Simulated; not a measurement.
AgAu

Input

```
crystal:
  lattice:
    - [2.918, 0.0, 0.0]
    - [0.0, 2.918, 0.0]
    - [0.0, 0.0, 4.18952]
  atoms:
    - { symbol: Ag, position: [0.0, 0.0, 0.0] }
    - { symbol: Au, position: [0.5, 0.5, 0.5] }
hamiltonian:
  xc: r2scan
  pseudopotentials: { kind: paw_fr }
magnetization:
  noncollinear: true
  spin_orbit: true
kpoints:
  mp_grid: { grid: [9, 9, 6] }
  band_path:
    path:
      - [[0.0, 0.0, 0.0], [0.0, 0.5, 0.0], [0.5, 0.5, 0.0], [0.0, 0.0, 0.0], [0.0, 0.0, 0.5], [0.0, 0.5, 0.5], [0.5, 0.5, 0.5], [0.0, 0.0, 0.5]]
      - [[0.0, 0.5, 0.0], [0.0, 0.5, 0.5]]
      - [[0.5, 0.5, 0.0], [0.5, 0.5, 0.5]]
    npoints: 14
scf:
  occupations: { method: fermi_dirac, width: 0.05 }
  n_extra_bands: 6
output:
  forces: true
  stress: true
  eigenvalues: true
  fatbands: false
  write_density: true
  write_potential: true
  elf: true
  volumetric_format: npy
```

Run with:

```sh
dft run input.yaml --threads 2 --pin off --max-ram 5632MiB --backend cpu --events-out ev --progress --plain --runs-dir out
```

Below, planes, directions and counts refer to the conventional cell (a = 2.92 Å, b = 2.92 Å, c = 4.19 Å, α = 90.00°, β = 90.00°, γ = 90.00°).

Space group P4/mmm; a generated structure, not necessarily the stable one; computed pressure about −4 GPa in this cell.

Method: Kohn-Sham DFT of a periodic cell, r2SCAN, spin-orbit coupling, built-in PAW.

> What will maps of the valence pseudo-density and electron localisation function show?

Ag–Ag (2.92 Å): the density is about 0.19 e/Å³ at the midpoint; the ELF is about 0.15 at the midpoint: no shared electron pair shows on this line.
Au–Au (2.92 Å): ρ at the midpoint is about 0.26 e/Å³; the ELF is about 0.25 at the midpoint (no localised pair shows between them).
Ag–Au (2.94 Å): ρ at the midpoint is about 0.22 e/Å³; the ELF is about 0.15 at the midpoint; no localised pair shows between them.

> Metal or insulator at this level of theory?

It has no gap at the Fermi level at this level of theory.

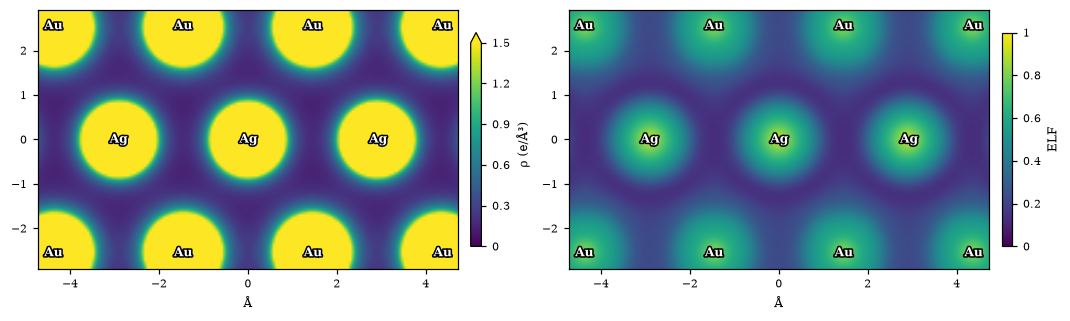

Computed valence pseudo-density and electron localisation function on the (101̄) plane of the conventional cell, in this order. 

Core electrons are frozen (PAW), and the valence fields are smoothed inside the atomic spheres.

The r2SCAN band structure with spin-orbit coupling behind this (2 atoms in its input) took 39 s on 2 threads of Intel Xeon Platinum 8259CL (Skylake/Cascade Lake), with a peak memory of 0.76 GiB. The host was shared, and the program was a development build.
